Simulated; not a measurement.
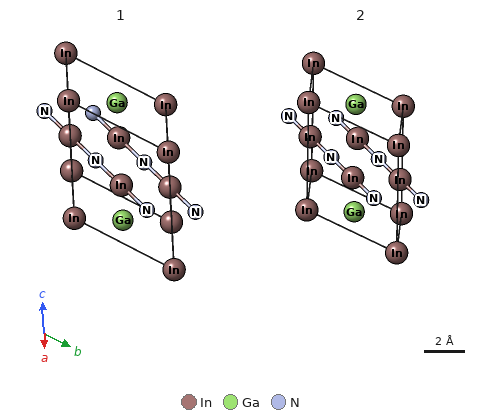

Two geometries of a crystal of In3GaN2 (a generated structure, set up in I4/mmm) (coarse preliminary run), drawn at one scale. One is the start of a relaxation, the other its converged end. Style: ball-and-stick. Shown: the cell of the calculation, from a free direction.

Method: DFT PBE, scalar-relativistic, plane waves, PAW. Settings: plane-wave cutoff 420 eV; k-point mesh 4 × 4 × 4; occupations gaussian; smearing width 0.1 eV; no spin polarisation; cell and atoms relaxed; force threshold 0.04 eV/Å; at most 70 steps.

Which one is relaxed?

Answer. Structure 1 is the relaxed one. Over 7 accepted moves (9 points after the start) the energy falls by 1071 meV per atom. All forces vanish by symmetry, so only the cell relaxes. Pressure: 41.76 GPa at the start and 0.00 GPa at the end. The SCF was repeated twice at an unchanged geometry on a basis and grid sized afresh for the cell, which shifted the energy by 23.1 meV per atom at most. No atom moves by more than 0.005 Å relative to the cell. The volume changes by +26.8 %, with a = b = c 5.420 → 5.947 Å (+9.7 %), α 112.3° → 117.2°, β 112.3° → 117.2°, γ 104.0° → 94.8°. Some distances before and after: In–N 1.669 → 2.012 Å. The space group stays I4/mmm (No. 139).

Limits of the set-up: without a dispersion correction the spacing of layers or molecules that only dispersion holds together is unreliable.

Time and hardware: the PBE cell relaxation behind this (6 atoms in its input) took 52 s on one thread of Arm Neoverse V1, with a peak memory of 0.43 GiB. Launch command: `dft run input.yaml --threads 1 --pin off --max-ram 2560MiB --backend cpu --events-out ev --progress --plain --runs-dir out`. The host was shared, so the time is rough. The program was a development build.
